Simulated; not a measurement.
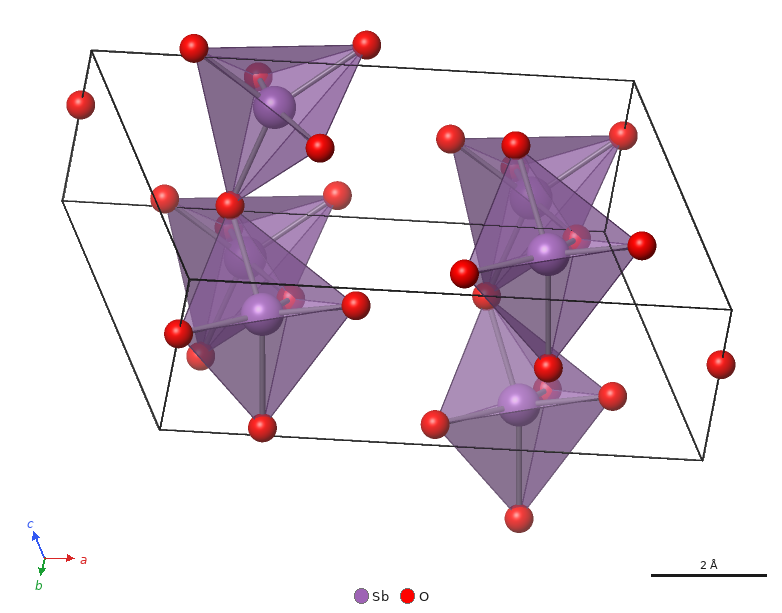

View from a general direction, drawn as a polyhedral model. The edges of the conventional unit cell are marked. Some neighbours outside the box are added.

Sb$_{2}$O$_{5}$, space group C2 (No. 5), a = 9.53 Å, b = 4.89 Å, c = 4.95 Å, α = 90.00°, β = 110.32°, γ = 90.00°.

Computational set-up: unnamed code, DFT PBE, scalar-relativistic, plane waves, PAW, a plane-wave cutoff of 420 eV, k-points about 0.24 Å⁻¹ apart, Gaussian smearing of 0.02 eV, no spin polarisation.

**Predict the gap.**

A semiconductor at this level, with a gap of 1.10 eV on the k-mesh (the true edges may lie between mesh points, so the gap can be somewhat smaller).

Provenance: a structure type filled with these elements by a generator (whether the compound takes this form wasn't checked). Earlier steps of the study may have refined or changed the cell and positions. A calculation with the program used it as input.

Cost: the run behind this (7 atoms in its input, 3 SCF iterations) took 33 s of wall time on one thread of Arm Neoverse V1, with a peak memory of 0.43 GiB. The host was shared, so the time is rough. The program was a development build.
